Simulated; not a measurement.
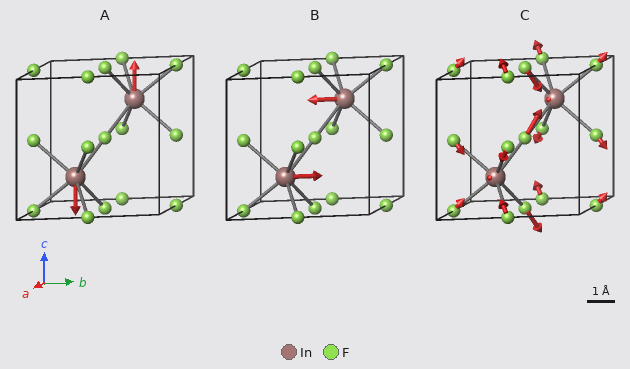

Modes of a crystal of InF3 (a generated structure), space group P6₃/mmc (No. 194), at the zone centre (one member of each degenerate set). Displacements are drawn as red arrows; their common scale and sign are arbitrary. Style: ball-and-stick. Shown: the cell of the calculation, slightly off an axis.

All numbers below come from DFT PBE, scalar-relativistic, plane waves, PAW.

Frequencies are those without the non-analytic (LO–TO) term.

Give the symmetry species and the selection rules of each.

A is B₁g, silent by symmetry (neither infrared- nor Raman-active) (249 cm⁻¹). B is E₂g, Raman-active by symmetry (216 cm⁻¹). C is E₁u, infrared-active by symmetry (491 cm⁻¹). The crystal has a centre of inversion, so no mode is both.

The PBE phonon run behind this took 4.7 min of wall time on one thread of AMD EPYC 9R45 (Zen 5), with a peak memory of 2 GiB. The host was shared, so the time is rough. The program was a development build.
